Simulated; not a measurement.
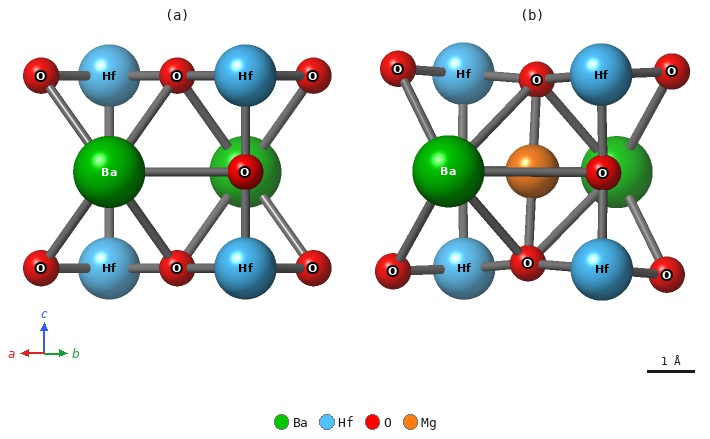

Left: perfect BaHfO3. Right: the same region with one point defect, after relaxing the atoms in a supercell of 40 sites. A ball-and-stick model of the atoms within 4.6 Å of one point, in a slice 4.2 Å thick across the line of sight, seen along [110].

Theory: DFT, PBEsol, PAW, plane waves. Set-up: plane-wave cutoff 420 eV; k-point mesh 1 × 1 × 1; mesh shifted by (0.25, 0.25, 0.25); collinear spin. Fermi-Dirac smearing of 0.01 eV. The axes drawn are those of the host's conventional cell.

Q: Which defect is it?

A: An extra magnesium atom is put between the host's atoms (an interstitial).

The charge state of the cell is 0.

Q: How does the lattice respond?

A: The Mg atom starts with 2 Ba at 2.08 Å, 4 O at 2.08 Å around its place and ends with 4 O at 1.99 Å. Of the host's atoms, a barium atom moves furthest from its site, by 0.50 Å. The cell ends without a net magnetic moment.

Limits of the set-up: the periodic images lie only 8.3 Å apart, so the values are limited by the cell's size.

Cost: the PBEsol relaxation behind this (41 atoms in its input) needed 14 s of wall time on one NVIDIA GB300 GPU, with 8 threads of Arm Neoverse V2. The machine was shared with other jobs. The program was a development build.
